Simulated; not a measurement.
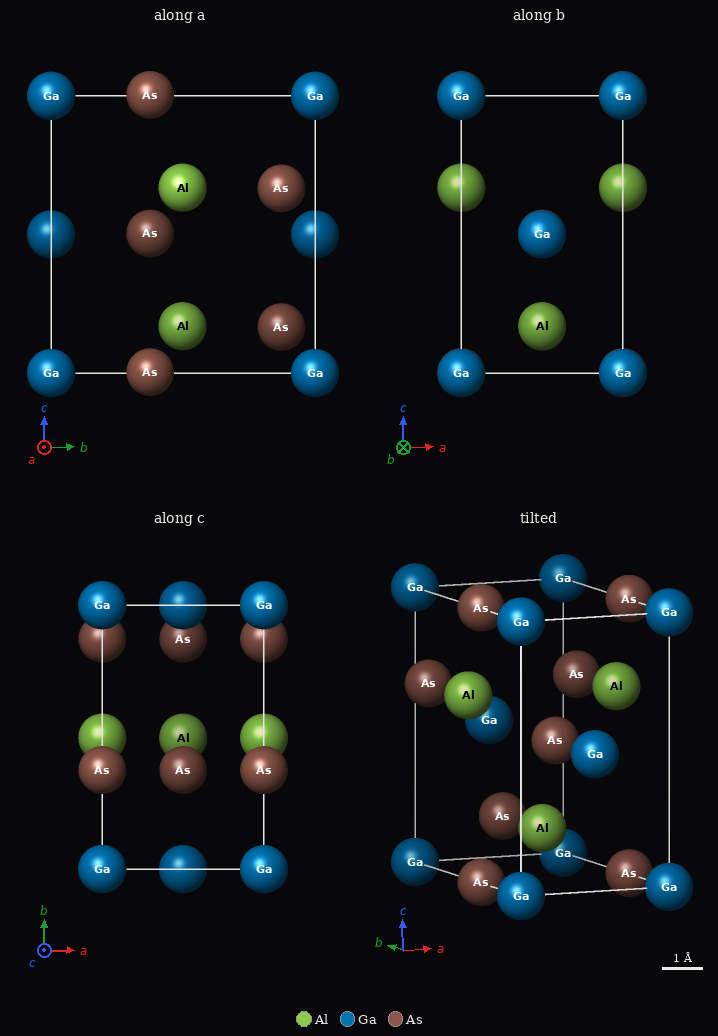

This spheres-only model is shown along the a axis, along the b axis, along the c axis and slightly off an axis. The edges of the unit cell are marked.

Lattice parameters: a = 4.068 Å, b = 6.640 Å, c = 6.975 Å, α = 90.00°, β = 90.00°, γ = 90.02°. Put a along x and b in the xy plane.

Question: Put the structure into a POSCAR file, with free fractional coordinates to two decimals.

Answer:
```
Al Ga As
1.0
     4.068    0.000    0.000
    -0.003    6.640    0.000
     0.000    0.000    6.975
Al Ga As
2 2 4
Direct
  0.50 0.50 0.17
  0.00 0.50 0.67
  0.00 0.00 0.00
  0.50 0.00 0.50
  0.00 0.38 0.00
  0.50 0.38 0.50
  0.50 0.87 0.17
  0.00 0.87 0.67
```

The structure was taken from a structure type filled with these elements by a generator (whether the compound takes this form wasn't checked). Atoms and cell were optimised with the program, DFT PBE, scalar-relativistic, plane waves, PAW.

Cost: the PBE cell relaxation behind this (8 atoms in its input) needed 58 s (wall time) on one thread of Intel Xeon at 2.7 GHz, with a peak memory of 0.47 GiB. The host was shared, so the time is rough. The program was a development build.
